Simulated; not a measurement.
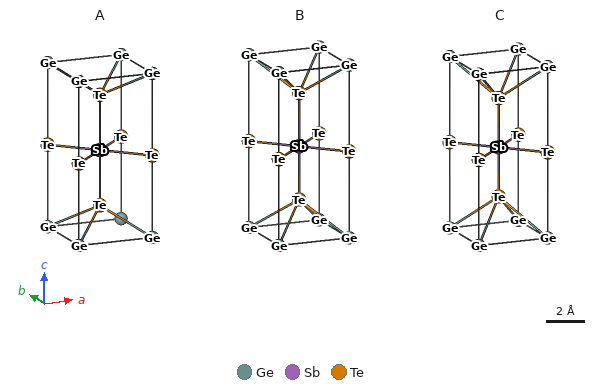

3 geometries from one relaxation of solid GeSbTe₃ (a generated structure, set up in P4/mmm) (coarse preliminary run), in shuffled order. The picture is a ball-and-stick view of the cell of the calculation, seen slightly off an axis.

All numbers below come from DFT PBE, scalar-relativistic, plane waves, PAW. Settings: plane-wave cutoff 420 eV; k-point mesh 4 × 4 × 2; occupations gaussian; smearing width 0.1 eV; no spin polarisation; cell and atoms relaxed; force threshold 0.04 eV/Å; at most 70 steps.

### Put them in the order of the run, from the start to the converged end.

C, B, A. They are steps 0, 1, 7, at +393 meV per atom, +151 meV per atom relative to the last. The largest moves relative to the cell, 0.44 Å, are those of Te atoms. Ge and Sb stay in place. The volume changes by +9.2 %, with a = b 3.951 → 4.219 Å (+6.8 %), c 9.358 → 8.963 Å (−4.2 %). Among the contacts that change: Te–Te 3.982 → 2.926 Å, Sb–Te 2.688 → 3.018 Å, Sb–Te 2.793 → 2.983 Å, Ge–Te 3.430 → 3.323 Å. The space group stays P4/mmm (No. 123). After 5 accepted moves (7 points after the start) the energy has fallen by 393 meV per atom. The largest force component goes from 3.5 to 0.0022 eV/Å. The pressure goes from 8.69 to −0.02 GPa. The line search rejected the trial step at point 3 of the run, counted from 0. At 1 point the geometry stayed and the basis and grid were re-selected for the new cell (energy shift of 0.5 meV per atom at most each time).

Limits of the set-up: the k-point mesh may be coarse for a cell with partly filled bands.

Run time: the PBE cell relaxation behind this (5 atoms in its input) needed 58 s on one thread of Intel Xeon at 2.7 GHz, with a peak memory of 0.48 GiB. The command was `dft run input.yaml --threads 1 --pin off --max-ram 2560MiB --backend cpu --events-out ev --progress --plain --runs-dir out`. The host was shared with other jobs. The program was a development build.
